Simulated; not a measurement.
System: CrI₂, space group C2/m (No. 12) (cell built by us, not taken from a database).

Structure:
```xyz
3
Lattice="4.1568 -0.1101 0.0826 -2.1737 3.7650 0.0000 0.1291 0.0746 7.5481" Properties=species:S:1:pos:R:3 pbc="T T T"
Cr    0.0000    0.0000    0.0000
I     0.0083    2.5148    1.6681
I     2.1039    1.2147    5.9625
```

Calculation: plane-wave density functional theory, PAW datasets, Gaussian smearing 0.05 eV: magnetic starts at the geometry given; energies counted from the first row's state on a like mesh; signs (u up, d down) over the magnetic atoms in order. Level: PBE+U, collinear spin. Hubbard U_eff: Cr 3.7 eV.

PAW set soft_2; wave cutoff 420 eV; k mesh of first row 8×8×4.

Describe the result: the energy relative to the first start of each magnetic start. The cases: ferromagnetic (signs u); no spin polarisation.

Among these starts the lowest is ferromagnetic (signs u); no spin polarisation is 998 meV/atom higher.

```json
{"magnetic start": "ferromagnetic (signs u)", "energy relative to the first start (meV/atom)": "0", "largest moment (μB)": "3.812", "pressure (GPa)": "0.01", "gap on the k mesh (eV)": "0.443"}
{"magnetic start": "no spin polarisation", "energy relative to the first start (meV/atom)": "998", "largest moment (μB)": "0.000", "pressure (GPa)": "-2.34", "gap on the k mesh (eV)": "2.031"}
```

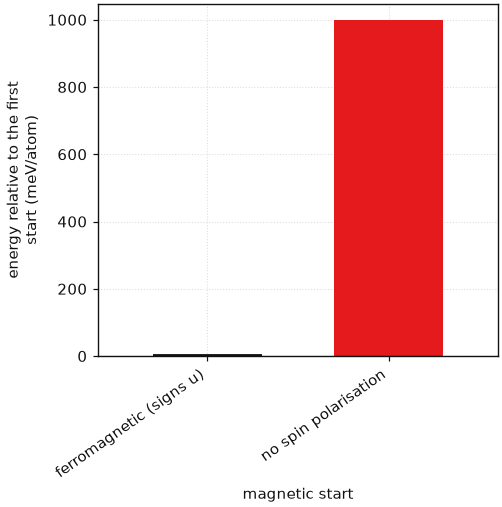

Wall-clock times with 3 atoms in the input, where recorded: PBE+U single point, 23 s; PBE+U fixed-volume relaxation, 1.8 min. They ran on 2 threads of Arm Neoverse V2. Launch command: `dft run input.yaml --threads 2 --pin off --max-ram 2662MiB --backend cpu --events-out ev --progress --plain --runs-dir out`. This isn't a like-for-like benchmark. The hosts were shared with other jobs. The program was a development build.
